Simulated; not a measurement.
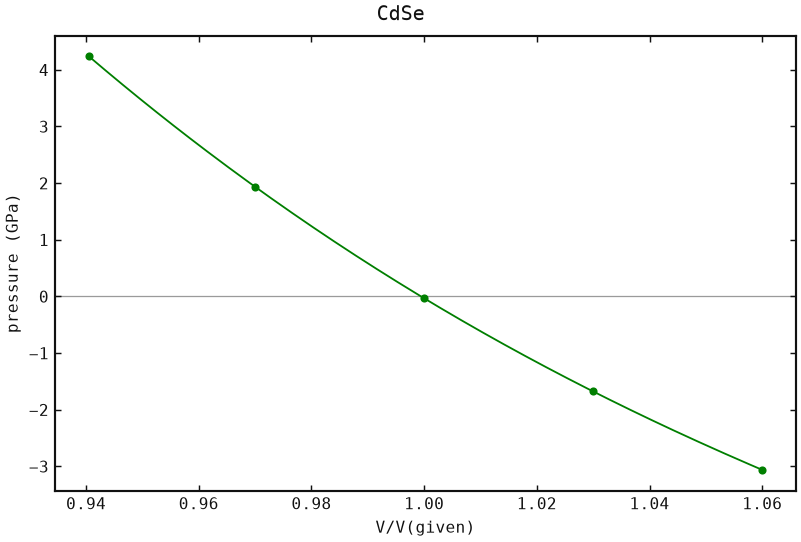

Plotted: pressure against V/V(given) for CdSe, space group Fm-3m (No. 225) (cell built by us, not taken from a database).

Cell as given: a = 4.057 Å, b = 4.057 Å, c = 4.057 Å, α = 60.00°, β = 60.00°, γ = 60.00°; 2 atoms.

How it was computed, with an electronic-structure code: periodic Kohn-Sham DFT of a crystal at fixed atoms, scaled to the stated factor times the given cell; pressure positive in compression. Level: PBE.

| setting | value |
| --- | --- |
| method | frozen-core PAW |
| relativity | scalar |
| k mesh | 12×12×12 |
| occupations | Fermi–Dirac |
| smearing width | 0.03 eV |
| wave cutoff | 420 eV |
| PAW set | soft_2 |

V(given) is 23.62 Å³/atom.

Q: How does the pressure vary with V/V(given)?

A: It falls from 4.238 GPa at V/V(given) 0.941 to −3.062 GPa at 1.060, and changes sign near 0.999.

Q: What does the calculation give for the volume at zero pressure from a fit of the pressures?

A: 23.6 Å³/atom.

Q: What does the calculation give for the bulk modulus from that fit?

A: 60.6 GPa.

Cost: 5 timed runs behind this (inputs of 2 atoms) took 3.9 to 12 s of wall time each (median 5.2 s), on one thread (processor not recorded). Launch command: `dft run input.yaml --threads 1 --pin off --max-ram 2048MiB --backend cpu --events-out ev --progress --plain --runs-dir out`. The program was a development build.
